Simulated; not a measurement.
```cif
data_structure
_symmetry_space_group_name_H-M 'P 1'
_symmetry_Int_Tables_number 1
_cell_length_a 3.6763
_cell_length_b 3.6763
_cell_length_c 7.4386
_cell_angle_alpha 90.000
_cell_angle_beta 90.000
_cell_angle_gamma 90.000
_cell_volume 100.54
loop_
_atom_site_label
_atom_site_type_symbol
_atom_site_fract_x
_atom_site_fract_y
_atom_site_fract_z
_atom_site_occupancy
Gd1 Gd 0.00000 0.00000 0.00000 1
Al1 Al 0.50000 0.50000 0.25000 1
Gd2 Gd 0.00000 0.00000 0.50000 1
Al2 Al 0.50000 0.50000 0.75000 1
```

Space group P4/mmm; started from the CsCl prototype, which need not be the ambient phase; changed on purpose from its base cell (volume × 1.040); computed pressure about −2 GPa in this cell; Hubbard U of 6 eV on Gd f only; spin-polarised.

Theory: DFT PBE+U, scalar-relativistic, plane waves, PAW.

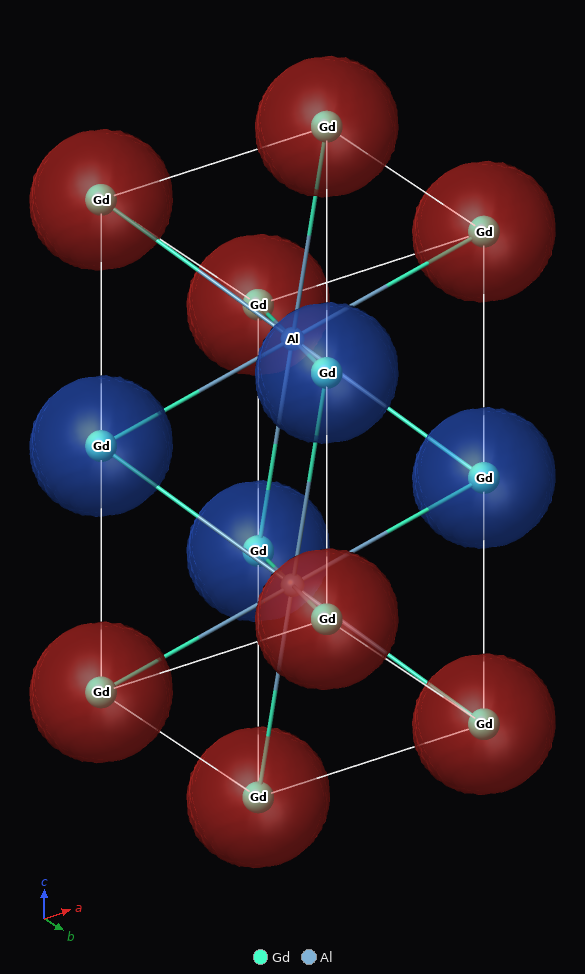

GdAl. Isosurfaces of the spin density at +0.15 (red) and −0.15 e/Å³ (blue), seen at an oblique angle. Sticks mark near contacts.

The density is the valence pseudo-density of a PAW calculation; it isn't the true density close to the nuclei.

Where is the spin, and how is it ordered?

Answer. The spin density sits on Gd: +7.2 μB and −7.2 μB in one cell of 4 atoms: antiferromagnetic in this solution, which needn't be the ground state, with some nearest magnetic neighbours parallel and some opposed. The cell of the calculation (4 atoms) carries 0.0 μB of net spin moment.

Timing: the PBE+U fixed-volume relaxation behind this (4 atoms in its input) took 41 s on 2 threads of Arm Neoverse V2, with a peak memory of 0.65 GiB. Launch command: `dft run input.yaml --threads 2 --pin off --max-ram 2662MiB --backend cpu --events-out ev --progress --plain --runs-dir out`. The host was shared, so the time is rough. The program was a development build.
